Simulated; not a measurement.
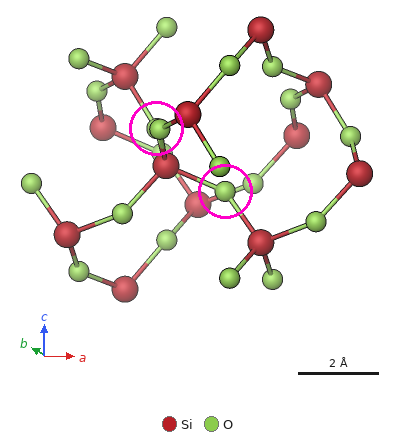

Perfect SiO2. A ball-and-stick model of the atoms within 4.6 Å of one point, seen slightly off an axis.

All numbers below come from DFT, PBEsol, PAW, plane waves. Set-up: plane-wave cutoff 420 eV; k-point mesh 1 × 1 × 1; mesh shifted by (0.25, 0.25, 0.25); collinear spin. Fermi-Dirac smearing of 0.01 eV. A uniform background neutralises the charged cell. The axes drawn are those of the host's conventional cell.

An oxygen atom is replaced by nitrogen and an oxygen atom is taken out (a vacancy), the two sites 2.6 Å apart at the ringed places, in charge state +2. The supercell has 72 sites, and the atoms are relaxed at the host's cell.

Q: Predict the relaxed surroundings of the defect.

A: In the host the O atom has 2 Si at 1.62 Å; the N atom ends with 2 Si at 1.65 to 1.73 Å. Around the empty O site the host had 2 Si at 1.62 Å; after relaxation the nearest atoms are 1 Si at 2.17 Å, 2 O at 2.58 Å. Of the host's atoms, a silicon atom moves furthest from its site, by 1.38 Å. The N atom itself moves about 0.24 Å from where it was put, the exact value depending on how a shift of the host is counted. The cell's net moment is 1.00 μB.

The relaxed defect, seen from the same direction:

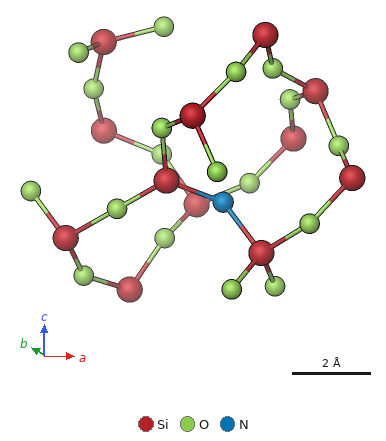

Limits of the set-up: the cell is charged, on a uniform background, and energies carry no finite-size correction.

Cost: the PBEsol relaxation behind this (71 atoms in its input) took 16 s on one NVIDIA GB200 GPU, with 8 threads of Arm Neoverse V2. Command: `dft run in.yaml --threads 8 --pin off --max-ram 118750MiB --runs-dir r --events-out ev --progress --plain --backend cuda --devices 0, --max-vram 170GiB`. The machine was shared with other jobs. The program was a development build.
